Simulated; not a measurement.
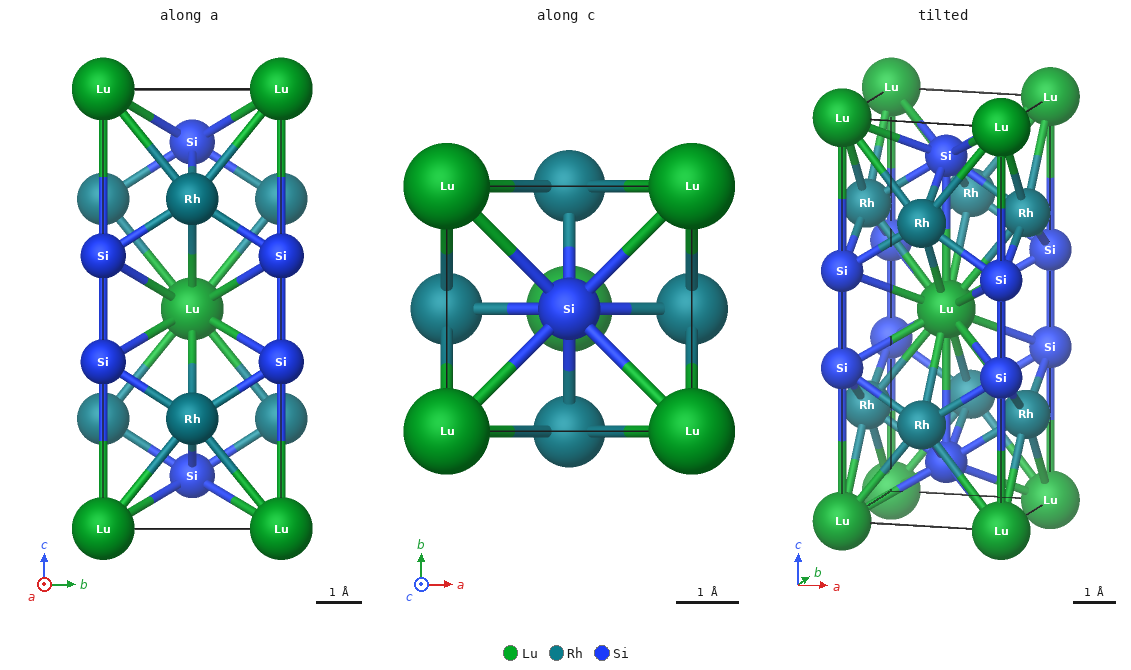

This ball-and-stick model is shown along the a axis, along the c axis and slightly off an axis. Lines trace the edges of the conventional unit cell.

Edges and angles: a = 4.00 Å, b = 4.00 Å, c = 9.87 Å, α = 90.00°, β = 90.00°, γ = 90.00°.

The composition is LuSi2Rh2.

> What kind of lattice is this?

Body-centred tetragonal.

> Which space group does it belong to?

I4/mmm (No. 139), with Lu on 2a, Rh on 4d and Si on 4e.

> Which textbook structure type do you recognise?

ThCr₂Si₂ type.

> What does the coordination shell of Lu look like?

Each Lu has ten Si and eight Rh (about 3.1 to 3.7 Å to Si, 3.2 Å to Rh). Some metal-metal contacts may not be counted.

> What is the topology of the bonding, in broad terms?

The bonds build a three-dimensional framework.

The initial geometry was a structure type known for this compound. Earlier steps of the study may have refined or changed the cell and positions. The program was used for an electronic-structure calculation on it.

The PBEsol single point behind this (5 atoms in its input) took 14 s on 8 threads of Arm Neoverse V1, with a peak memory of 0.96 GiB. Launch command: `dft run input.yaml --threads 8 --pin off --max-ram 15360MiB --backend cpu --events-out ev --progress --plain --runs-dir out`. The host was shared with other jobs. The program was a development build.
